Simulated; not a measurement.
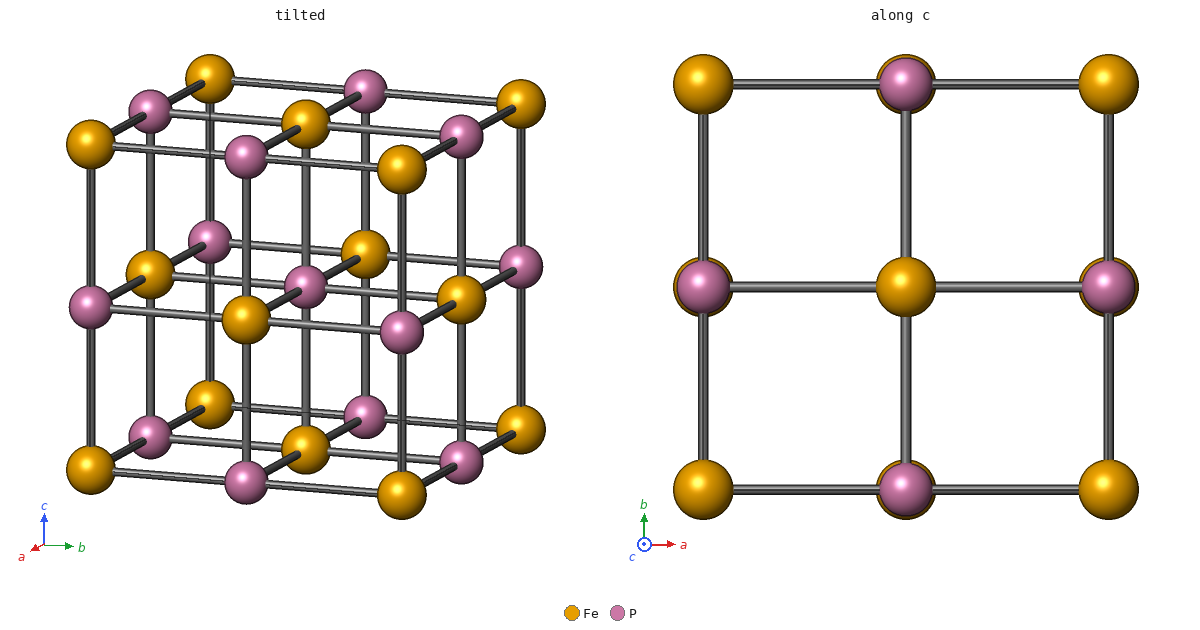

Shown here is a ball-and-stick view of the crystal, taken slightly off an axis and along the c axis. Thin lines show the conventional unit cell, with boundary atoms drawn in all their periodic places. Cell: a = 4.96 Å, b = 4.96 Å, c = 4.96 Å, α = 90.00°, β = 90.00°, γ = 90.00°.

About the cell: it is a generated cell, made by putting these elements into a known structure type (the compound may or may not exist in this form), and it is unrelaxed. It went into a calculation with the program.

Question: Caption:

Answer: It has the composition FeP. The lattice is face-centred cubic and the space group Fm-3m (No. 225). The structure is of the kind named rock salt (NaCl type). Cell content 4 Fe, 4 P; Z = 4. The neighbours of Fe are six P in an octahedral arrangement at about 2.5 Å. The P atoms are each bonded to six Fe in an octahedral arrangement at about 2.5 Å. The bonds build a three-dimensional framework.

Computational set-up: DFT, PAW plane waves, r2SCAN, 500 eV cutoff, k-points about 0.26 Å⁻¹ apart, Fermi-Dirac smearing of 0.1 eV, collinear spins.

Question: Which atoms carry magnetic moments in this run, and how do they order?

Answer: The state reached is antiferromagnetic. Sizes: Fe 3.0 μB; net moment 0.0 μB in the run's cell of 4 atoms.

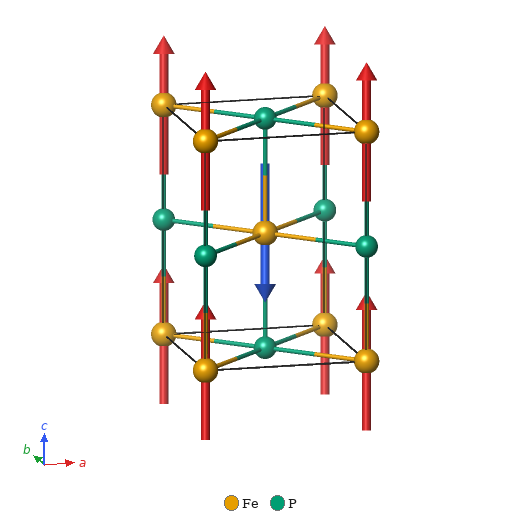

Site moments above 0.25 μB as arrows, small induced ones on non-metal atoms left out (red along the largest or up, blue against, purple across). The run's cell of 4 atoms is drawn, so axes and origin can differ from the first picture.

Question: Predict the gap.

Answer: No gap: in this calculation bands cross the Fermi level.

Question: How are the electrons shared out in a Bader analysis?

Answer: Fe +0.84 e; P -0.84 e.

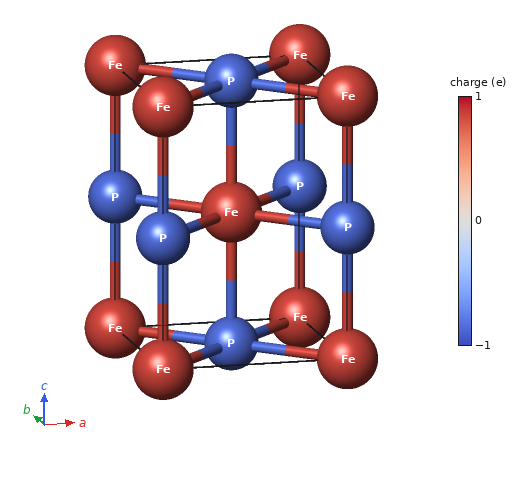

The atoms coloured by those charges. The run's cell of 4 atoms is drawn, so axes and origin can differ from the first picture.

Question: Is the structure in equilibrium?

Answer: No. All forces vanish to within 0.01 eV/Å. The pressure is -8.7 GPa, so the cell would contract.

Run time: the run behind this (4 atoms in its input) took 4.9 min of wall time on one thread (processor not recorded). The program was a development build.
